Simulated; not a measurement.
Ge: geometry relaxation (part 2 of 2)

The same run, continued: Ge (4 atoms in the cell); DFT, LDA, plane waves, PAW, no spin polarisation; cutoff 420 eV, 6×6×4 k-mesh, Fermi–Dirac smearing of 0.02 eV. The structure was built on a prototype by a generator. The geometry comes from this level: PBE.

Geometry of the input (Å; fractional positions):
```
4.0584  0.0000  0.0000
-2.0292  3.5147  0.0000
0.0000  0.0000  6.6930
Ge 0.3333  0.6667  0.0003
Ge 0.6667  0.3333  0.5003
Ge 0.3333  0.6667  0.3747
Ge 0.6667  0.3333  0.8747
```

Output, continued:
```
E sigma→0 (E₀):  -16862.772441 eV
Entropy (-TS):   -0.000432 eV (-0.108 meV/atom)
Fermi energy:    8.581200 eV
--- Per-component energies (eV) ---
  E_band       = -606.464321
  E_kinetic    = 449.327064
  E_local      = -9859.544973  (includes V_loc(G=0)·N_el)
  E_nonlocal   = 1687.229806
  E_hartree    = 4323.764363
  E_xc         = -301.718748
  E_vxc        = -261.699639  (∫ρ·V_xc dr)
  E_paw        = -7765.941233  (= ΣΔE_a)
  E_vpaw       = -1269.306390  (= ΣTr[D̂ρ^β])
  E_aug_tail   = 0.001072  (compensation charges beyond the density's cutoff)
  E_ewald      = -5403.522881
  E_core_change = 7.633305  (= ΣΔE_core)
  E_smearing   = -0.000432  (= −TS)
  E_closure    = 0.000000  (closes the sum)
  Σ components = -16862.772657   (vs F -16862.772657, Δ=0.00e0)
--- Forces (eV/Å), atoms counted from 1 ---
  atom   1  Ge    -0.00000000     0.00000000     0.00274596
  atom   2  Ge     0.00000000    -0.00000000     0.00274596
  atom   3  Ge     0.00000000     0.00000000    -0.00274596
  atom   4  Ge    -0.00000000    -0.00000000    -0.00274596
  max |Σ_I F_I| component: 5.09e-17 eV/Å
--- Stress (GPa, compression-positive) ---
       -0.005758      -0.000000       0.000000
       -0.000000      -0.005758       0.000000
        0.000000       0.000000       0.016192
  P = ⅓ Tr σ = 0.0016 GPa (0.016 kbar)
--- Band table (eV; the first three rows and the last of 21) ---
  k-point 0: bands = ["-16.4558", "-16.4558", "-16.4204", "-16.4144", "-16.4144", "-16.4025", "-16.3897", "-16.3897", "-16.3320", "-16.3320", "-16.2005", "-16.2005", "-16.1858", "-16.1663", "-16.1663", "-16.1642", "-16.1436", "-16.1436", "-16.1139", "-16.1139", "-4.4527", "-2.3138", "0.8099", "7.0249", "7.0249", "8.3723", "8.4645", "8.6564", "8.6973", "8.6973", "10.7975", "10.7975", "11.3741", "13.1680"]
  k-point 1: bands = ["-16.4513", "-16.4513", "-16.4240", "-16.4240", "-16.4171", "-16.4044", "-16.3789", "-16.3789", "-16.3404", "-16.3404", "-16.1943", "-16.1943", "-16.1834", "-16.1706", "-16.1706", "-16.1680", "-16.1388", "-16.1388", "-16.1179", "-16.1179", "-4.2583", "-2.8661", "1.7525", "6.0966", "7.1959", "7.1959", "8.3185", "8.3185", "8.5822", "9.8857", "11.1765", "11.1765", "11.9123", "12.7447"]
  k-point 2: bands = ["-16.4393", "-16.4393", "-16.4393", "-16.4393", "-16.4100", "-16.4100", "-16.3594", "-16.3594", "-16.3594", "-16.3594", "-16.1815", "-16.1815", "-16.1815", "-16.1815", "-16.1765", "-16.1765", "-16.1280", "-16.1280", "-16.1280", "-16.1280", "-3.6939", "-3.6939", "3.7246", "3.7246", "7.6743", "7.6743", "7.6743", "7.6743", "9.1855", "9.1855", "11.9329", "11.9329", "11.9329", "11.9329"]
  k-point 20: bands = ["-16.4744", "-16.4744", "-16.4509", "-16.4509", "-16.3793", "-16.3793", "-16.3108", "-16.3108", "-16.2848", "-16.2848", "-16.2659", "-16.2659", "-16.2260", "-16.2260", "-16.1939", "-16.1939", "-16.1140", "-16.1140", "-16.0886", "-16.0886", "-1.2715", "-1.2715", "0.2702", "0.2702", "4.1455", "4.1455", "6.5400", "6.5400", "9.8393", "9.8393", "12.6900", "12.6900", "14.3499", "14.3499"]
--- Relaxed structure (4 steps of the walk, 4 accepted, 1 SCFs on fresh bases) ---
  F+E_penalty+E_count = -16862.77265660 eV   max|allowed force component| = 2.746e-3 eV/Å   (the final SCF, on the basis selected at the relaxed cell)
  cell:  # Å, volume = 88.7096 Å³
    - [3.968289959052297, -2.8226478577777178e-11, 0.0]
    - [-1.9841449795017037, 3.4366399141361126, 0.0]
    - [0.0, 0.0, 6.50478858611296]
  atoms:
    - { symbol: Ge, position: [0.33333333333333337, 0.6666666666666666, -9.968465170458025e-5] }
    - { symbol: Ge, position: [0.6666666666666666, 0.3333333333333333, 0.49990031534829554] }
    - { symbol: Ge, position: [0.33333333333333337, 0.6666666666666666, 0.37509968465170457] }
    - { symbol: Ge, position: [0.6666666666666666, 0.3333333333333333, 0.8750996846517047] }
```

File rho_z.tsv:
```
# z_ang	rho[e/angstrom^3]
# format = dft-planar-average/11
# lattice	3.968289959	-0.000000000	0.000000000
# lattice	-1.984144980	3.436639914	0.000000000
# lattice	0.000000000	0.000000000	6.504788586
# sites	4
# site	32	0.000000000	2.291093276	-0.000648428
# site	32	1.984144980	1.145546638	3.251745865
# site	32	0.000000000	2.291093276	2.439944147
# site	32	1.984144980	1.145546638	5.692338440
0.000000	1.497207e0
0.144551	1.216062e0
0.289102	7.318597e-1
0.433653	3.942265e-1
0.578203	2.359252e-1
0.722754	1.662267e-1
0.867305	1.315950e-1
1.011856	1.138899e-1
1.156407	1.058745e-1
1.300958	1.064340e-1
1.445509	1.154759e-1
1.590059	1.347968e-1
1.734610	1.723863e-1
1.879161	2.491968e-1
2.023712	4.248978e-1
2.168263	7.885192e-1
2.312814	1.271738e0
2.457365	1.498856e0
2.601915	1.264901e0
2.746466	9.156592e-1
2.891017	8.458272e-1
3.035568	1.120235e0
3.180119	1.456236e0
3.324670	1.409728e0
3.469221	9.708506e-1
3.613771	5.361692e-1
3.758322	2.985772e-1
3.902873	1.945199e-1
4.047424	1.461312e-1
4.191975	1.211939e-1
4.336526	1.088820e-1
4.481077	1.050210e-1
4.625627	1.099452e-1
4.770178	1.234658e-1
4.914729	1.505598e-1
5.059280	2.033857e-1
5.203831	3.188688e-1
5.348382	5.800568e-1
5.492933	1.033602e0
5.637483	1.443170e0
5.782034	1.427804e0
5.926585	1.073337e0
6.071136	8.338382e-1
6.215687	9.491732e-1
6.360238	1.310991e0
```

File v_z.tsv:
```
# z_ang	v_es[eV]	v_tot[eV]
# format = dft-planar-average/11
# xc	lda
# density_cutoff_ev	1680
# datasets	Ge=:simpson_from_first_knot:soft:shift=-2816765
# lattice	3.968289959	-0.000000000	0.000000000
# lattice	-1.984144980	3.436639914	0.000000000
# lattice	0.000000000	0.000000000	6.504788586
# sites	4
# site	32	0.000000000	2.291093276	-0.000648428
# site	32	1.984144980	1.145546638	3.251745865
# site	32	0.000000000	2.291093276	2.439944147
# site	32	1.984144980	1.145546638	5.692338440
0.000000	4.419035e-1	-1.088519e1
0.144551	1.739524e0	-9.100966e0
0.289102	3.066693e0	-7.170702e0
0.433653	4.516829e0	-5.032284e0
0.578203	6.096710e0	-2.762380e0
0.722754	7.733229e0	-5.242009e-1
0.867305	9.181435e0	1.395654e0
1.011856	1.010254e1	2.641707e0
1.156407	1.048776e1	3.187918e0
1.300958	1.046341e1	3.152794e0
1.445509	1.001997e1	2.527182e0
1.590059	9.024341e0	1.187268e0
1.734610	7.531334e0	-7.945941e-1
1.879161	5.893872e0	-3.048097e0
2.023712	4.327527e0	-5.309829e0
2.168263	2.895799e0	-7.422785e0
2.312814	1.576628e0	-9.331231e0
2.457365	2.847685e-1	-1.109469e1
2.601915	-8.003519e-1	-1.252740e1
2.746466	-1.410114e0	-1.334137e1
2.891017	-1.504577e0	-1.346950e1
3.035568	-1.090808e0	-1.291281e1
3.180119	-1.650922e-1	-1.169005e1
3.324670	1.087552e0	-1.001123e1
3.469221	2.393982e0	-8.158716e0
3.613771	3.772990e0	-6.126789e0
3.758322	5.293626e0	-3.904239e0
3.902873	6.916828e0	-1.626589e0
4.047424	8.505729e0	5.014246e-1
4.191975	9.717721e0	2.113911e0
4.336526	1.035169e1	2.992635e0
4.481077	1.052400e1	3.240326e0
4.625627	1.030079e1	2.920246e0
4.770178	9.597973e0	1.952227e0
4.914729	8.319576e0	2.551716e-1
5.059280	6.711034e0	-1.908705e0
5.203831	5.096697e0	-4.188299e0
5.348382	3.592848e0	-6.392989e0
5.492933	2.229413e0	-8.397933e0
5.637483	9.247392e-1	-1.023394e1
5.782034	-3.053336e-1	-1.187486e1
5.926585	-1.171155e0	-1.302007e1
6.071136	-1.520252e0	-1.349083e1
6.215687	-1.362624e0	-1.327721e1
6.360238	-6.875115e-1	-1.237838e1
```

Trajectory as extended XYZ (Å, eV, eV/Å), 5 frames, from step=1 to step=5:
```
4
Lattice="4.0584 0.0000 0.0000 -2.0292 3.5147 0.0000 0.0000 0.0000 6.6930" Properties=species:S:1:pos:R:3:forces:R:3 step=1 energy=-16862.67589 pressure_GPa=-4.34
Ge    0.0000    2.3431    0.0021    0.0000   0.0000  -0.0393
Ge    2.0292    1.1716    3.3486    0.0000   0.0000  -0.0393
Ge    0.0000    2.3431    2.5077    0.0000   0.0000   0.0393
Ge    2.0292    1.1716    5.8542    0.0000   0.0000   0.0393
4
Lattice="3.9862 0.0000 0.0000 -1.9931 3.4522 0.0000 0.0000 0.0000 6.5049" Properties=species:S:1:pos:R:3:forces:R:3 step=2 energy=-16862.77151 pressure_GPa=-0.61
Ge    0.0000    2.3015   -0.0048    0.0000   0.0000   0.0272
Ge    1.9931    1.1507    3.2476    0.0000   0.0000   0.0272
Ge    0.0000    2.3015    2.4441    0.0000   0.0000  -0.0272
Ge    1.9931    1.1507    5.6966    0.0000   0.0000  -0.0272
4
Lattice="3.9651 0.0000 0.0000 -1.9825 3.4339 0.0000 0.0000 0.0000 6.5047" Properties=species:S:1:pos:R:3:forces:R:3 step=3 energy=-16862.77386 pressure_GPa=0.11
Ge    0.0000    2.2892   -0.0002    0.0000   0.0000   0.0002
Ge    1.9825    1.1446    3.2522    0.0000   0.0000   0.0002
Ge    0.0000    2.2892    2.4395    0.0000   0.0000  -0.0002
Ge    1.9825    1.1446    5.6918    0.0000   0.0000  -0.0002
4
Lattice="3.9683 0.0000 0.0000 -1.9841 3.4366 0.0000 0.0000 0.0000 6.5048" Properties=species:S:1:pos:R:3:forces:R:3 step=4 energy=-16862.77389 pressure_GPa=-0.01
Ge    0.0000    2.2911   -0.0006    0.0000   0.0000   0.0027
Ge    1.9841    1.1455    3.2517    0.0000   0.0000   0.0027
Ge    0.0000    2.2911    2.4399    0.0000   0.0000  -0.0027
Ge    1.9841    1.1455    5.6923    0.0000   0.0000  -0.0027
4
Lattice="3.9683 0.0000 0.0000 -1.9841 3.4366 0.0000 0.0000 0.0000 6.5048" Properties=species:S:1:pos:R:3:forces:R:3 step=5 energy=-16862.77266 pressure_GPa=0.00
Ge    0.0000    2.2911   -0.0006    0.0000   0.0000   0.0027
Ge    1.9841    1.1455    3.2517    0.0000   0.0000   0.0027
Ge    0.0000    2.2911    2.4399    0.0000   0.0000  -0.0027
Ge    1.9841    1.1455    5.6923    0.0000   0.0000  -0.0027
```

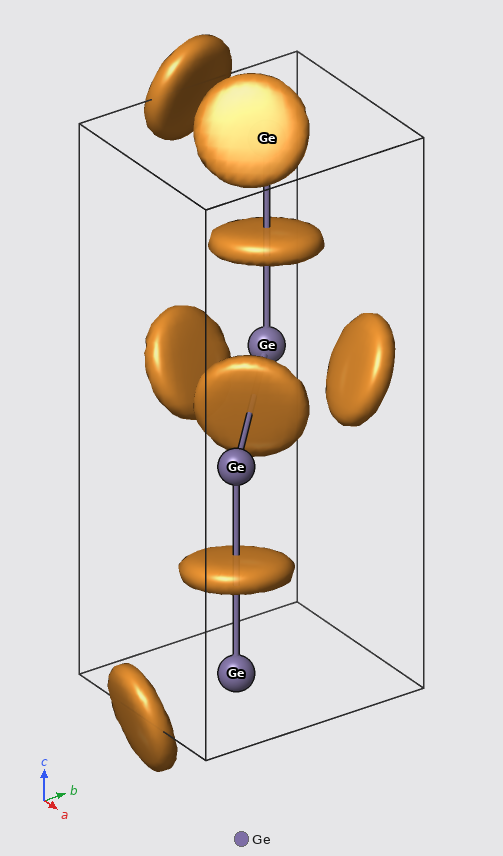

*Isosurface of the ELF at 0.65 (orange), seen slightly off an axis. Only the valence region is drawn (cores and ρ < 0.01 e/Å³ removed). Sticks mark near contacts. The outline is the cell set on symmetry axes.*

Along the contacts the grid gives the following. The plotted fields are those of the smooth pseudo-waves, so they aren't physical inside the PAW spheres.

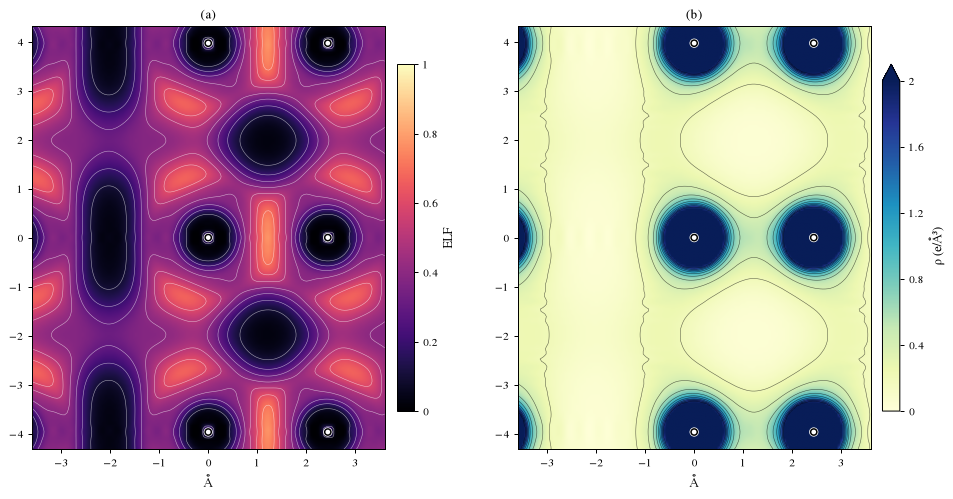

*(a) electron localisation function; (b) valence pseudo-density on the (11̄0) plane of the conventional cell. Circles mark the nuclei in the plane (Ge).*

The section cuts through Ge sites. Away from the nuclei the density in this plane falls to 0.009 e/Å³ at its lowest.

Timing: the LDA relaxation behind this (4 atoms in its input) needed 4.3 s of wall time on 4 threads of Intel Xeon Platinum 8259CL (Skylake/Cascade Lake), with a peak memory of 0.48 GiB. The command was `dft run input.yaml --threads 4 --pin off --max-ram 7372MiB --backend cpu --events-out ev --progress --plain --runs-dir out`. The host was shared, and the program was a development build.
